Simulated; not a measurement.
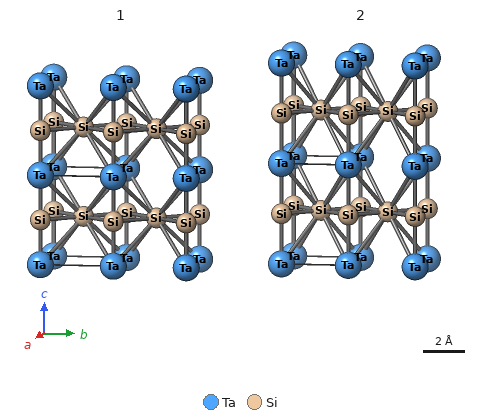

Two geometries of a crystal of TaSi2 (a generated structure, set up in P4/mmm) (coarse preliminary run), drawn at one scale. One is the start of a relaxation, the other its converged end. A ball-and-stick model of the cell of the calculation, repeated 1 × 2 × 2 with one cell outlined, seen slightly off an axis.

All numbers below come from DFT PBE, scalar-relativistic, plane waves, PAW. Settings: plane-wave cutoff 420 eV; k-point mesh 6 × 6 × 4; occupations gaussian; smearing width 0.1 eV; no spin polarisation; cell and atoms relaxed; force threshold 0.04 eV/Å; at most 70 steps.

### Which one is relaxed?

Structure 2 is the relaxed one. No atom moves by more than 0.005 Å relative to the cell. Cell: a = b 3.628 → 3.325 Å (−8.4 %), c 4.404 → 4.949 Å (+12.4 %). Volume −5.6 %. Among the contacts that change: Ta–Ta 3.628 → 3.325 Å, Si–Ta 2.202 → 2.475 Å, Si–Si 2.566 → 2.351 Å, Si–Ta 3.381 → 3.413 Å. The space group stays P4/mmm (No. 123). After 5 accepted moves (6 points after the start) the energy has fallen by 1.339 eV per cell of the calculation. All forces vanish by symmetry, so only the cell relaxes. Pressure: 3.16 GPa at the start and 0.02 GPa at the end. The SCF was repeated once at an unchanged geometry on a basis and grid sized afresh for the cell, which shifted the energy by 2.0 meV per cell of the calculation at most.

The PBE cell relaxation behind this (3 atoms in its input) took 6.1 s of wall time on one thread of Intel Xeon 6975P-C (Granite Rapids), with a peak memory of 0.4 GiB. Command: `dft run input.yaml --threads 1 --pin off --max-ram 2560MiB --backend cpu --events-out ev --progress --plain --runs-dir out`. The host was shared, and the program was a development build.
